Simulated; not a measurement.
```cif
data_structure
_symmetry_space_group_name_H-M 'P 1'
_symmetry_Int_Tables_number 1
_cell_length_a 4.4565
_cell_length_b 4.4565
_cell_length_c 12.5895
_cell_angle_alpha 90.000
_cell_angle_beta 90.000
_cell_angle_gamma 90.000
_cell_volume 250.03
loop_
_atom_site_label
_atom_site_type_symbol
_atom_site_fract_x
_atom_site_fract_y
_atom_site_fract_z
_atom_site_occupancy
In1 In 0.50000 0.00000 0.86192 1
In2 In 0.00000 0.50000 0.13808 1
In3 In 0.50000 0.00000 0.37962 1
In4 In 0.00000 0.50000 0.62038 1
Sb1 Sb 0.00000 0.00000 0.00000 1
As1 As 0.50000 0.50000 0.25889 1
As2 As 0.00000 0.00000 0.50000 1
As3 As 0.50000 0.50000 0.74111 1
```

Space group P-4m2; a structure generated by program, which may or may not match a known phase.

These are results of DFT PBE, scalar-relativistic, plane waves, PAW, not measurements.

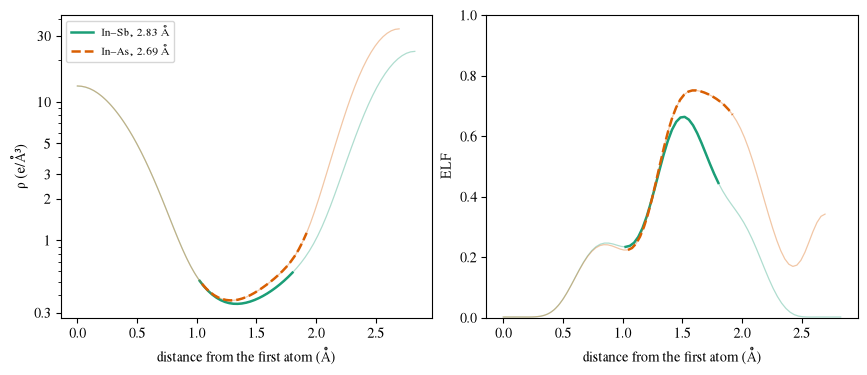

In4SbAs3. Valence electron density and ELF along straight lines between neighbouring atoms. Thin, pale parts lie inside the atomic spheres.

In a PAW calculation such maps are meaningful between the atoms, not at the nuclei.

Compare the contacts.

In–Sb (2.83 Å): ρ at the midpoint is about 0.35 e/Å³; the ELF peaks at about 0.65 between the atoms.
In–As (2.69 Å): the density is about 0.37 e/Å³ at the midpoint; the ELF peaks at about 0.75 between the atoms.

Time and hardware: the PBE cell relaxation behind this (8 atoms in its input) took 6.2 min of wall time on one thread of Arm Neoverse V2, with a peak memory of 0.81 GiB. Launch command: `dft run input.yaml --threads 1 --pin off --max-ram 2560MiB --backend cpu --events-out ev --progress --plain --runs-dir out`. The host was shared, and the program was a development build.
